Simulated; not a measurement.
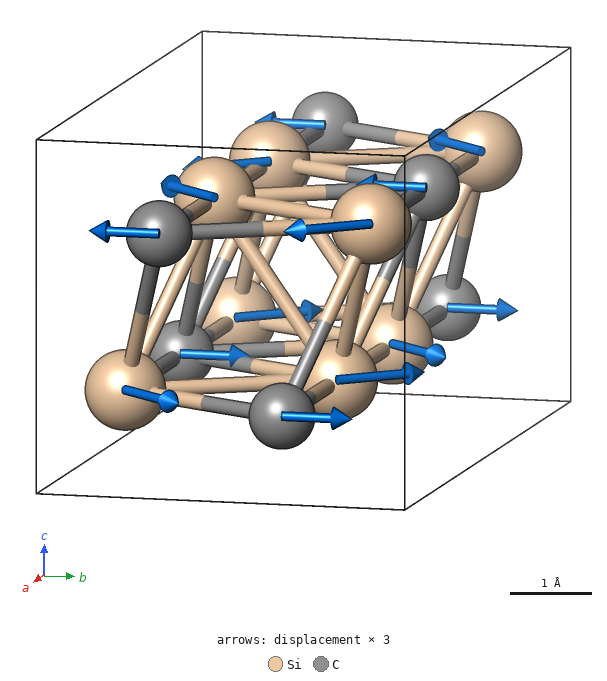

A relaxation of crystalline Si$_{2}$C (a generated structure, set up in Cmcm) (coarse preliminary run). The starting structure is drawn; blue arrows show the displacements (the part carried along by the change of the cell is left out), 3 times their true length.

Style: ball-and-stick. Shown: the conventional cell (2 times the calculation's cell), slightly off an axis. Lengths and directions refer to the drawn axes.

Method: DFT PBE, scalar-relativistic, plane waves, PAW. (plane-wave cutoff 420 eV; k-point mesh 6 × 6 × 4; occupations gaussian; smearing width 0.1 eV; no spin polarisation; cell and atoms relaxed; force threshold 0.04 eV/Å; at most 70 steps)

Q: Atoms of which element are displaced furthest, and by how much?

A: Silicon: up to 0.41 Å, against 0.30 Å for carbon.

Q: Describe the change and its energy.

A: Over 11 accepted moves (14 points after the start) the energy falls by 673 meV per atom. Largest force component: 0.41 eV/Å at the start, 0.0057 eV/Å at the end. Pressure: −16.42 GPa at the start and 0.00 GPa at the end. The line search rejected the trial step at point 9 of the run, counted from 0. At 2 points the geometry stayed and the basis and grid were re-selected for the new cell (energy shift of 0.2 meV per atom at most each time). The largest moves relative to the cell, 0.41 Å, are those of Si atoms. Largest moves by element: Si 0.41 Å, C 0.30 Å. The drawn cell changes as follows: a 8.190 → 8.785 Å (+7.3 %), b 4.728 → 3.642 Å (−23.0 %), c 4.463 → 4.012 Å (−10.1 %); the volume changes by −25.7 %. Near-neighbour distances that change, for instance: Si–Si 3.862 → 2.709 Å, C–Si 2.730 → 2.172 Å, C–Si 2.730 → 3.209 Å, C–Si 2.732 → 2.329 Å. Bond angles that change, for instance: Si–Si–Si 120.0° → 83.9°, Si–Si–Si 120.0° → 138.0°, Si–Si–Si 109.5° → 95.5°. The space group (tolerance 0.01 Å) goes from Cmcm (No. 63) to Fmmm (No. 69).

Cost: the PBE cell relaxation behind this (6 atoms in its input) took 60 s of wall time on one thread of Arm Neoverse V1, with a peak memory of 0.35 GiB. The command was `dft run input.yaml --threads 1 --pin off --max-ram 2560MiB --backend cpu --events-out ev --progress --plain --runs-dir out`. The host was shared, and the program was a development build.
